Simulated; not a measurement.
# How the conductance of RuAl/MgO/V changes with thickness, part 4 of 7

Aim: the conductance of RuAl/MgO/V junctions as the barrier thickens. The lower electrode is RuAl B2(001), the upper one V bcc(001); the barrier is MgO rock salt(001) (non-polar). In the first transport cell, after relaxation, the nearest pair of electrode and barrier is Al–O at 2.02 Å, along the normal, at the lower face and V–O at 2.12 Å, along the normal, at the upper one. All share a net of side 3.003 Å, which strains the lower electrode by +0.1 %, the upper one by +0.8 % and the barrier by -0.1 %, against typed lattice constants near PBE's. The first steps treat the bulk electrodes alone.

PBE DFT, plane waves, PAW files (the session's first sound run).

So far, transmission at the Fermi level (a spin, zone mean): step 5 (T(E) of the junction) 4.3e-6. Also channels of the lower lead: step 5 1.35.

The structure was built from a prototype and need not be the compound's stable phase.

## 6. Conductance on a fine mesh, atomic planes in the barrier 2, gap between the electrodes 6.23 Å

Level of this step: PBE DFT, plane waves, PAW files; ballistic transmission by layer matching between semi-infinite leads.

System of this step: RuAl/MgO/V. The cell holds 30 atoms: 8 Al, 7 Ru, 2 O, 2 Mg and 11 V. Cell: a = 3.003 Å, b = 3.003 Å, c = 55.796 Å, α = 90.0°, β = 90.0°, γ = 90.0°. Regions: left electrode, 15 atoms (8 Al and 7 Ru); barrier, 4 atoms (2 O and 2 Mg); right electrode, 11 atoms (11 V). Vacuum lies along c.

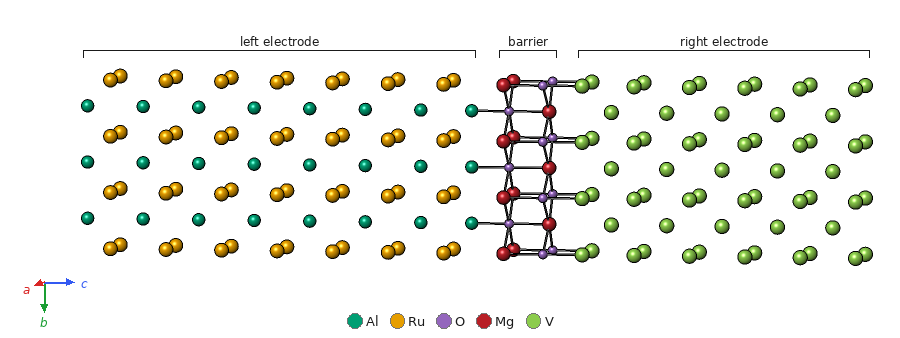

The cell of this step (aluminium teal, ruthenium orange, oxygen purple, magnesium red, vanadium green). 1×3×1 cells are drawn. Some periodic images of atoms are drawn too.

The conductance needs T(E) within ten thermal energies of the Fermi level, on steps under 1.5 kT, and a finer mesh (28×28), since the current can rest on few wavevectors.

File input.yaml:

```yaml
crystal:
  lattice:
    - [3.003, 0.0, 0.0]
    - [0.0, 3.003, 0.0]
    - [0.0, 0.0, 55.7956017713]
  atoms:
    - { symbol: Al, position: [0.5, 0.5, 0.1254579174] }
    - { symbol: Ru, position: [0.0, 0.0, 0.1523696619] }
    - { symbol: Al, position: [0.5, 0.5, 0.1792814063] }
    - { symbol: Ru, position: [0.0, 0.0, 0.2061931507] }
    - { symbol: Al, position: [0.5, 0.5, 0.2331048951] }
    - { symbol: Ru, position: [0.0, 0.0, 0.2600166396] }
    - { symbol: Al, position: [0.5, 0.5, 0.286928384] }
    - { symbol: Ru, position: [0.0, 0.0, 0.3138401284] }
    - { symbol: Al, position: [0.5, 0.5, 0.3407518728] }
    - { symbol: Ru, position: [0.0, 0.0, 0.3676636173] }
    - { symbol: Al, position: [0.5, 0.5, 0.3945753617] }
    - { symbol: Ru, position: [0.0, 0.0, 0.4214871061] }
    - { symbol: Al, position: [0.5, 0.5, 0.4483988506] }
    - { symbol: Ru, position: [0.0, 0.0, 0.475310595] }
    - { symbol: Al, position: [0.5, 0.5, 0.4977743655] }
    - { symbol: O, position: [0.5, 0.5, 0.5340202641] }
    - { symbol: Mg, position: [0.0, 0.0, 0.5332993061] }
    - { symbol: O, position: [0.0, 0.0, 0.571439188] }
    - { symbol: Mg, position: [0.5, 0.5, 0.5728428005] }
    - { symbol: V, position: [0.0, 0.0, 0.6095073115] }
    - { symbol: V, position: [0.5, 0.5, 0.6330587646] }
    - { symbol: V, position: [0.0, 0.0, 0.6598902444] }
    - { symbol: V, position: [0.5, 0.5, 0.6867217242] }
    - { symbol: V, position: [0.0, 0.0, 0.7135532039] }
    - { symbol: V, position: [0.5, 0.5, 0.7403846837] }
    - { symbol: V, position: [0.0, 0.0, 0.7672161635] }
    - { symbol: V, position: [0.5, 0.5, 0.7940476433] }
    - { symbol: V, position: [0.0, 0.0, 0.820879123] }
    - { symbol: V, position: [0.5, 0.5, 0.8477106028] }
    - { symbol: V, position: [0.0, 0.0, 0.8745420826] }
kpoints:
  mp_grid: { grid: [10, 10, 1] }
scf:
  occupations: { method: fermi_dirac, width: 0.1 }
  max_iter: 150
hamiltonian:
  xc: pbe
output:
  transmission:
    kmesh: [28, 28]
    e_range: [-0.26, 0.27]
    de: 0.0375
    leads: [[6, 8], [24, 25]]
```

Started as:

```
> dft run input.yaml --threads 4 --pin off --max-ram 12288MiB --backend cpu --events-out ev --progress --plain --runs-dir out
```

Numbers of over 12 decimals in the logs are rounded to 6 here.

The program printed:

```text
[...]
Crystal: 30 atoms, lattice volume = 503.165 Å³
Basis set: ecut = 420 eV, 9627 PW (Γ)
Bands: 187, of which v1, the nominal top of the filled ones, is band 156 counted from 1 (155 counted from 0)
Symmetry: 8 space group operations
[...]
k-points: 21 of 100
[...]
SCF iter   1: F=—  HF=-82484.417212 eV  |F-HF|=—  |Δ(HF+E_count)|=         —  Δρ=4.99e-2  dr2=2.00e3  ethr=1.77e-3  ⟨swp⟩=7.5  Hψ=18123  notcnv=0
[...]
SCF iter  10: F=-82482.139974 eV  HF=-82482.139974 eV  |F-HF|=4.54e-8  |Δ(HF+E_count)|=   5.66e-9  Δρ=1.67e-6  dr2=5.10e-8  ethr=3.22e-11  ⟨swp⟩=6.2  Hψ=10476  notcnv=0
SCF 1 converged in 10 iterations: F = -82482.139974 eV  dr2 = 5.10e-8
[...]
transmission: 504 of 5040 steps passed
transmission: 1008 of 5040 steps passed
[...]
transmission: 5040 of 5040 steps passed
SCF converged after 10 iterations
Free energy (F): -82482.139974 eV
[...]
Internal energy: -82481.229064 eV  (E = F + TS)
E sigma→0 (E₀):  -82481.684519 eV
Entropy (-TS):   -0.910910 eV (-30.364 meV/atom)
Fermi energy:    11.350110 eV
[...]
--- Band table (eV; the first three rows and the last of 21) ---
  k-point 0: bands = [... 152 lower, 11.6896, 11.7181, 11.7181, 11.7275, 11.7334, 11.7334, 11.7486, 11.7486, ... 27 higher]
  k-point 1: bands = [... 152 lower, 11.4986, 11.5175, 11.5402, 11.6015, 11.6067, 11.6068, 11.6956, 11.7012, ... 27 higher]
  k-point 2: bands = [... 152 lower, 11.2482, 11.3068, 11.3069, 11.3768, 11.4469, 11.4880, 11.6155, 11.6464, ... 27 higher]
  k-point 20: bands = [... 152 lower, 12.4616, 12.5941, 12.5941, 12.6483, 12.7075, 12.7433, 12.8304, 12.8509, ... 27 higher]
--- Transmission ---
  basis      : 81 plane waves across, 42 finite elements along
  points     : 120, standing for a mesh of 28 x 28
  filling    : by the input's occupations and mesh, since the crystals that have channels conduct as metals do. If one of these is a semiconductor, that mesh has misplaced its level
[...]
crystal 0  : Al1Ru1, at the sites [6, 8], period 3.0031 Å, over 21.02 Å; its Hamiltonian steps by up to 3.9 meV
[...]
filled         : 29.4 meV over the level at which it is neutral
    channels       : 1.437500e0 a spin
    conductance    : 1.2252e15 S/m² at 300 K; may be off by some 0.0 % by where its bands' edges are placed, 2.7 % from the k-mesh, 3.4 % from the distance to neutral
    slowest decay  : 0.0480 /Å at (0.1786, 0.1071)
[...]
filled         : 10.0 meV over the level at which it is neutral
    channels       : 2.544643e0 a spin
[...]
slowest decay  : 0.0207 /Å at (0.3571, 0.2857)
  junction   : crystal 0 to crystal 1, 18.96 to 41.26 Å
    transmission   : 2.376868e-3 a spin
    conductance    : 2.0991e12 S/m² at 300 K (2.3522e12 on every other point, 2.1047e12 on every other energy)
    error estimate : 0.3 % from the energy spacing and 0.9 % from band edges of the leads and from resonances (wavevectors taken as independent; lower de), 10.7 % from the k-mesh, 3.7 % from the steps of its leads' Hamiltonians or their offsets (lay more layers), 7.4 % from the distance to neutral
    resistance     : 4.7576e-1 Ω µm² beyond half of each lead's own
```

It took 4.2 min on 4 threads of Intel Xeon Platinum 8488C (Sapphire Rapids), shared host; peak memory 3 GiB; 12 min of CPU time.

This step gave:

```yaml
free_energy: -82482.1400 eV
fermi_energy: 11.35 eV
transmission_at_the_fermi_level_a_spin_zone_mean: 0.002377
channels_of_the_lower_lead: 1.438
channels_of_the_upper_lead: 2.545
potential_step_in_the_lower_lead: 3.9 meV
ballistic_conductance_of_the_lower_lead: 1.23e15 S/m²
ballistic_conductance_of_the_upper_lead: 2.18e15 S/m²
junction_conductance: 2.10e12 S/m²
error_estimates_by_source_in_the_log_s_order: 0.3, 0.9, 10.7, 3.7, 7.4 %
resistance_area_product_beyond_the_leads: 0.4758 Ω um²
```

One spin. Table of transmission, zone mean by energy, zero at the Fermi level:

```
energy (eV)  transmission, zone mean
     -0.260                  0.00468
     -0.223                  0.00460
     -0.185                  0.00410
     -0.147                  0.00366
     -0.110                  0.00328
     -0.072                  0.00293
     -0.035                  0.00261
      0.003                  0.00238
      0.040                  0.00221
      0.077                  0.00215
      0.115                  0.00209
      0.152                  0.00212
      0.190                  0.00226
      0.228                  0.00447
      0.265                  0.00760
```

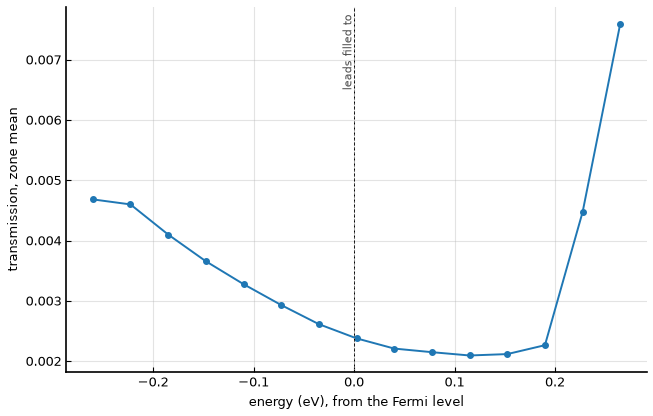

Transmission, zone mean against energy.

One spin. The open channels, zone mean by energy, zero at the Fermi level:

```
energy (eV)  lower lead  upper lead
     -0.260        1.76        2.84
     -0.223        1.72        2.90
     -0.185        1.69        2.94
     -0.147        1.65        2.83
     -0.110        1.58        2.77
     -0.072        1.50        2.73
     -0.035        1.50        2.61
      0.003        1.44        2.54
      0.040        1.34        2.43
      0.077        1.29        2.32
      0.115        1.21        2.24
      0.152        1.14        2.18
      0.190        1.04        2.08
      0.228        1.00        1.98
      0.265       0.957        1.89
```

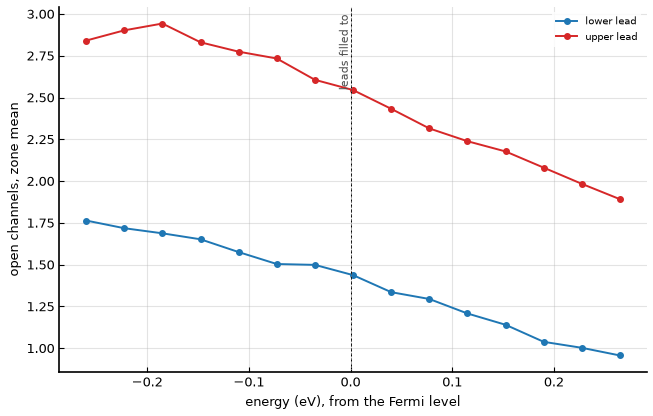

Open channels, zone mean against energy.

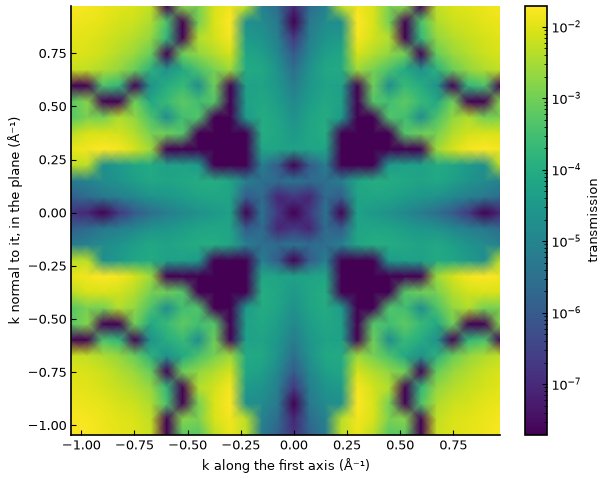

Transmission over k1 and k2. At 0.0025 eV from the Fermi level; zeros and values more than six decades under the largest are shown at that floor.

G = 2.1e12 S/m² (1/G = 0.476 Ω µm²). The largest error estimate is 11 %, from the mesh across the current. In the worse lead the potential repeats within 10 meV, which the program lets pass. By hand, Landauer's formula with T at one energy: G = (e²/h) ΣT / A = 3.874e-5 S × 0.00475 / 9.018 Å² = 2.0e12 S/m², with T summed over both spins. The printed value averages T over the Fermi window and is 1.0 times this.

## 7. Conductance, atomic planes in the barrier 3, gap between the electrodes 8.36 Å

System of this step: RuAl/MgO/V. The cell holds 32 atoms: 8 Al, 7 Ru, 3 O, 3 Mg and 11 V. Its edges and angles: a = 3.003 Å, b = 3.003 Å, c = 57.926 Å, α = 90.0°, β = 90.0°, γ = 90.0°. Regions: left electrode, 15 atoms (8 Al and 7 Ru); barrier, 6 atoms (3 O and 3 Mg); right electrode, 11 atoms (11 V). Vacuum lies along c.

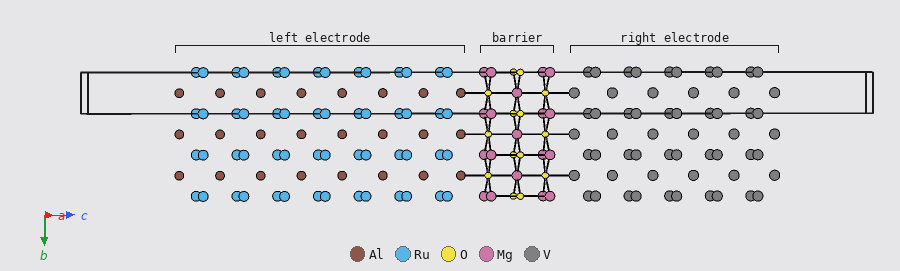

The cell of this step (aluminium brown, ruthenium blue, oxygen yellow, magnesium pink, vanadium grey). 1×3×1 cells are drawn. Some periodic images of atoms are drawn too.

Barrier layers are added or taken out in the middle, and the relaxed faces stay.

File input.yaml:

```yaml
crystal:
  lattice:
    - [3.003, 0.0, 0.0]
    - [0.0, 3.003, 0.0]
    - [0.0, 0.0, 57.9259950583]
  atoms:
    - { symbol: Al, position: [0.5, 0.5, 0.1208438455] }
    - { symbol: Ru, position: [0.0, 0.0, 0.146765834] }
    - { symbol: Al, position: [0.5, 0.5, 0.1726878225] }
    - { symbol: Ru, position: [0.0, 0.0, 0.1986098109] }
    - { symbol: Al, position: [0.5, 0.5, 0.2245317994] }
    - { symbol: Ru, position: [0.0, 0.0, 0.2504537878] }
    - { symbol: Al, position: [0.5, 0.5, 0.2763757763] }
    - { symbol: Ru, position: [0.0, 0.0, 0.3022977647] }
    - { symbol: Al, position: [0.5, 0.5, 0.3282197532] }
    - { symbol: Ru, position: [0.0, 0.0, 0.3541417416] }
    - { symbol: Al, position: [0.5, 0.5, 0.3800637301] }
    - { symbol: Ru, position: [0.0, 0.0, 0.4059857185] }
    - { symbol: Al, position: [0.5, 0.5, 0.431907707] }
    - { symbol: Ru, position: [0.0, 0.0, 0.4578296954] }
    - { symbol: Al, position: [0.5, 0.5, 0.4794672968] }
    - { symbol: O, position: [0.5, 0.5, 0.5143801494] }
    - { symbol: Mg, position: [0.0, 0.0, 0.5136857067] }
    - { symbol: O, position: [0.0, 0.0, 0.5508818387] }
    - { symbol: Mg, position: [0.5, 0.5, 0.5510006366] }
    - { symbol: O, position: [0.5, 0.5, 0.5872007313] }
    - { symbol: Mg, position: [0.0, 0.0, 0.5885527219] }
    - { symbol: V, position: [0.5, 0.5, 0.6238687912] }
    - { symbol: V, position: [0.0, 0.0, 0.6465540726] }
    - { symbol: V, position: [0.5, 0.5, 0.6723987484] }
    - { symbol: V, position: [0.0, 0.0, 0.6982434241] }
    - { symbol: V, position: [0.5, 0.5, 0.7240880999] }
    - { symbol: V, position: [0.0, 0.0, 0.7499327757] }
    - { symbol: V, position: [0.5, 0.5, 0.7757774514] }
    - { symbol: V, position: [0.0, 0.0, 0.8016221272] }
    - { symbol: V, position: [0.5, 0.5, 0.8274668029] }
    - { symbol: V, position: [0.0, 0.0, 0.8533114787] }
    - { symbol: V, position: [0.5, 0.5, 0.8791561545] }
kpoints:
  mp_grid: { grid: [10, 10, 1] }
scf:
  occupations: { method: fermi_dirac, width: 0.1 }
  max_iter: 150
hamiltonian:
  xc: pbe
output:
  transmission:
    kmesh: [28, 28]
    e_range: [-0.26, 0.27]
    de: 0.0375
    leads: [[6, 8], [26, 27]]
```

The program printed:

```text
[...]
Crystal: 32 atoms, lattice volume = 522.377 Å³
Basis set: ecut = 420 eV, 9993 PW (Γ)
Bands: 197, of which v1, the nominal top of the filled ones, is band 164 counted from 1 (163 counted from 0)
Symmetry: 8 space group operations
[...]
k-points: 21 of 100
[...]
SCF iter   1: F=—  HF=-84978.756485 eV  |F-HF|=—  |Δ(HF+E_count)|=         —  Δρ=5.16e-2  dr2=2.39e3  ethr=1.77e-3  ⟨swp⟩=7.8  Hψ=19102  notcnv=0
[...]
SCF iter  11: F=-84976.265357 eV  HF=-84976.265357 eV  |F-HF|=1.24e-8  |Δ(HF+E_count)|=   9.59e-9  Δρ=9.60e-7  dr2=1.48e-8  ethr=3.06e-11  ⟨swp⟩=2.1  Hψ=6904  notcnv=0
SCF 1 converged in 11 iterations: F = -84976.265357 eV  dr2 = 1.48e-8
[...]
transmission: 528 of 5280 steps passed
transmission: 1056 of 5280 steps passed
[...]
transmission: 5280 of 5280 steps passed
SCF converged after 11 iterations
Free energy (F): -84976.265357 eV
[...]
Internal energy: -84975.355027 eV  (E = F + TS)
E sigma→0 (E₀):  -84975.810192 eV
Entropy (-TS):   -0.910330 eV (-28.448 meV/atom)
Fermi energy:    11.361645 eV
[...]
--- Band table (eV; the first three rows and the last of 21) ---
  k-point 0: bands = [... 160 lower, 11.7011, 11.7298, 11.7298, 11.7391, 11.7454, 11.7454, 11.7603, 11.7603, ... 29 higher]
  k-point 1: bands = [... 160 lower, 11.5101, 11.5293, 11.5517, 11.6131, 11.6183, 11.6185, 11.7074, 11.7129, ... 29 higher]
  k-point 2: bands = [... 160 lower, 11.2594, 11.3184, 11.3192, 11.3885, 11.4589, 11.4994, 11.6274, 11.6579, ... 29 higher]
  k-point 20: bands = [... 160 lower, 12.4718, 12.6038, 12.6038, 12.6547, 12.7191, 12.7548, 12.8420, 12.8624, ... 29 higher]
--- Transmission ---
  basis      : 81 plane waves across, 44 finite elements along
  points     : 120, standing for a mesh of 28 x 28
[...]
filled         : 29.5 meV over the level at which it is neutral
    channels       : 1.437500e0 a spin
[...]
slowest decay  : 0.0482 /Å at (0.1786, 0.1071)
[...]
filled         : 9.9 meV over the level at which it is neutral
    channels       : 2.544643e0 a spin
[...]
slowest decay  : 0.0198 /Å at (0.3571, 0.2857)
  junction   : crystal 0 to crystal 1, 18.96 to 43.39 Å
    transmission   : 1.185686e-4 a spin
[...]
resistance     : 9.6259e0 Ω µm² beyond half of each lead's own
```

The job ended after 4.4 min (4 threads; peak memory 3.2 GiB; 13 min of CPU time).

Numbers from this step:

```
free energy                                         : -84976.2654 eV
Fermi energy                                        : 11.36 eV
transmission at the Fermi level (a spin, zone mean) : 1.19e-4
potential step in the lower lead                    : 4 meV
junction conductance                                : 1.04e11 S/m²
error estimates by source, in the log's order       : 0.4, 0.7, 12.8, 4.5, 8.3 %
resistance-area product beyond the leads            : 9.626 Ω um²
```

One spin. Table of transmission, zone mean by energy, zero at the Fermi level:

```
energy (eV)  transmission, zone mean
     -0.260                   1.6e-4
     -0.223                   2.3e-4
     -0.185                   2.0e-4
     -0.147                   1.8e-4
     -0.110                   1.6e-4
     -0.072                   1.5e-4
     -0.035                   1.3e-4
      0.003                   1.2e-4
      0.040                   1.1e-4
      0.077                   1.0e-4
      0.115                   1.0e-4
      0.152                   1.0e-4
      0.190                   1.1e-4
      0.228                   2.9e-4
      0.265                   2.9e-4
```

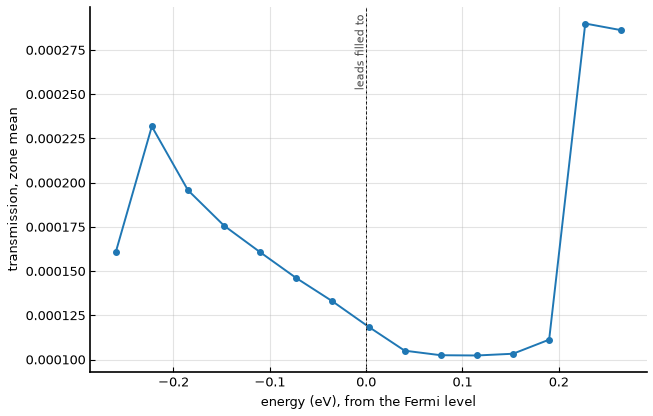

Transmission, zone mean, plotted against energy.

One spin. Open channels, zone mean against energy, zero at the Fermi level:

```
energy (eV)  lower lead  upper lead
     -0.260        1.76        2.84
     -0.223        1.72        2.90
     -0.185        1.69        2.92
     -0.147        1.65        2.83
     -0.110        1.58        2.77
     -0.072        1.50        2.73
     -0.035        1.50        2.61
      0.003        1.44        2.54
      0.040        1.34        2.43
      0.077        1.29        2.32
      0.115        1.21        2.24
      0.152        1.14        2.18
      0.190        1.04        2.08
      0.228        1.00        1.98
      0.265       0.957        1.89
```

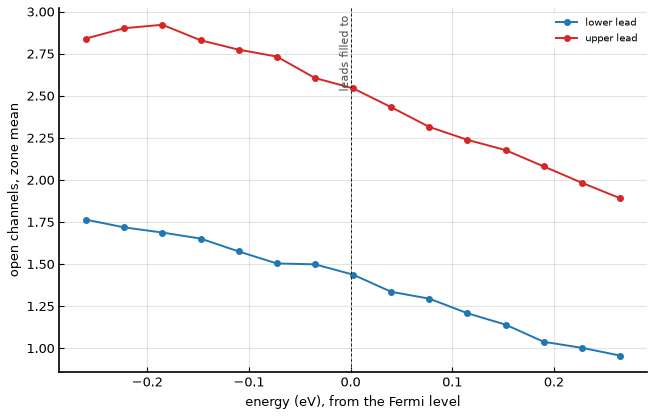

Open channels, zone mean against energy.

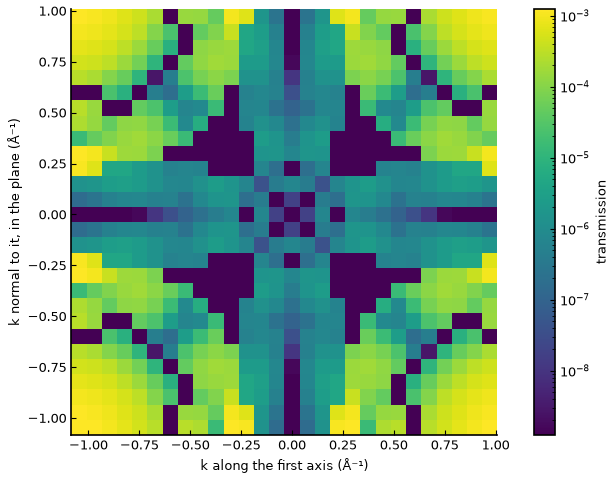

Transmission over k1 and k2. At 0.0025 eV from the Fermi level; zeros and values more than six decades under the largest are shown at that floor.

G = 1.0e11 S/m² (1/G = 9.63 Ω µm²), 0.049 times the step before of this kind. The largest error estimate is 13 %, from the mesh across the current. In the worse lead the potential repeats within 10 meV, which the program lets pass.

(Continued in part 5 of 7.)

[Logs are printed without paths, hosts, clocks, repeated set-up lines and the standing remarks that a program may print on its own settings, such as how far it seeks lower states.]

[Hosts, paths, dates, database ids (printed as entryN), source tags and the programs' standing remarks are cut or masked in the printed files.]
